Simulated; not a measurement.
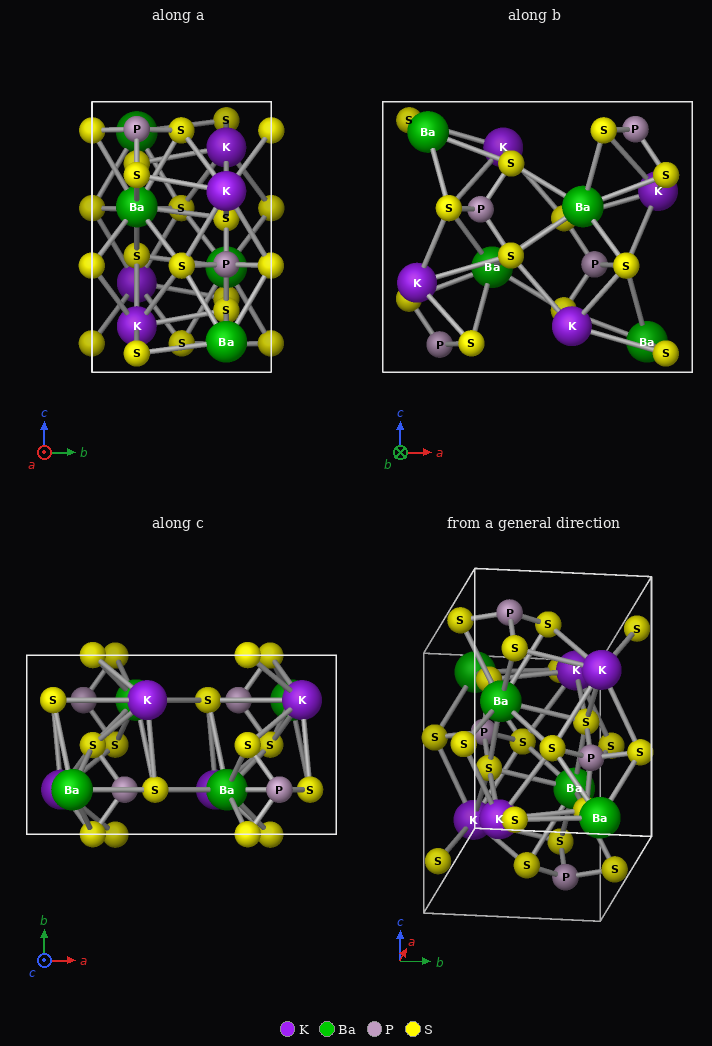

Drawn in the ball-and-stick manner and seen along the a axis, along the b axis, along the c axis and from a general direction. Lines trace the edges of the conventional unit cell.

**Which compound is drawn?**

KBaPS4. The cell holds 4 K, 4 Ba, 4 P, 16 S, counting shared atoms by their share.

**What kind of lattice is this?**

Primitive orthorhombic.

**To which atoms is each P bonded?**

Four S in a tetrahedral arrangement.

**Does the bonding give isolated units, chains, sheets or a framework?**

With all bonds counted the structure is a three-dimensional framework. Leaving out the bonds to Ba and K, what remains is separate PS4 groups.

Provenance: a structure as deposited in the Crystallography Open Database. Earlier steps of the study may have refined or changed the cell and positions. It went into a calculation with the program.

Timing: the run behind this (28 atoms in its input) took 7.8 min of wall time on 4 threads of Intel Xeon Platinum 8175M (Skylake/Cascade Lake). The host was shared, and the program was a development build.
